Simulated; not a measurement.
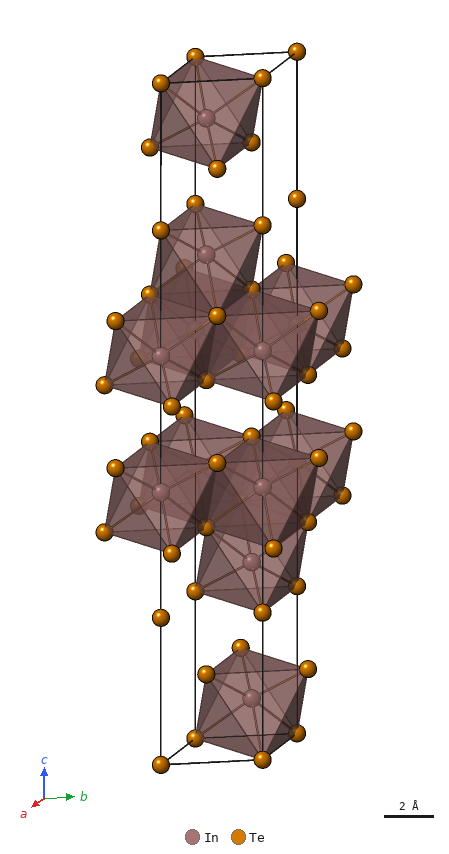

We look at a polyhedral model of the crystal slightly off an axis. The lines enclose the conventional unit cell; boundary atoms appear with their images. Some neighbours outside the box are added.

In2Te3, space group R-3m (No. 166), a = 4.274 Å, b = 4.274 Å, c = 29.255 Å, α = 90.00°, β = 90.00°, γ = 120.00°. Origin of the cell: a structure type filled with these elements by a generator (whether the compound takes this form wasn't checked). Earlier steps of the study may have refined or changed the cell and positions. It was run through an electronic-structure code as a DFT input.

This one geometry was computed with an electronic-structure code (DFT, plane waves, PAW) at three levels of theory: PBE, r2SCAN and PBE with spin-orbit coupling.

Q: How does the band gap change with the level of theory?

A: All levels give a metal.

Q: Collect the results in a table.

A:
| level | cutoff (eV) | k-mesh of the run's cell | gap (eV) | pressure (GPa) |
| --- | --- | --- | --- | --- |
| PBE | 420 | 8×8×8 | metal | 2.0 |
| r2SCAN | 500 | 8×8×8 | metal | 0.9 |
| PBE with spin-orbit coupling | 420 | 8×8×8 | metal | 2.1 |

Gaps are taken on the k-mesh or band path of each run.

Time and hardware: 3 timed runs behind this (inputs of 5 atoms) needed 16 to 27 s of wall time each, on 2 threads of AMD EPYC 7R13 (Zen 3), plus one NVIDIA H100 GPU for one of the runs. Of these: PBE band structure, 16 s on 2 threads; r2SCAN single point, 23 s on 2 threads. Each time covers all that its run computed. The hosts were shared, and the program was a development build.
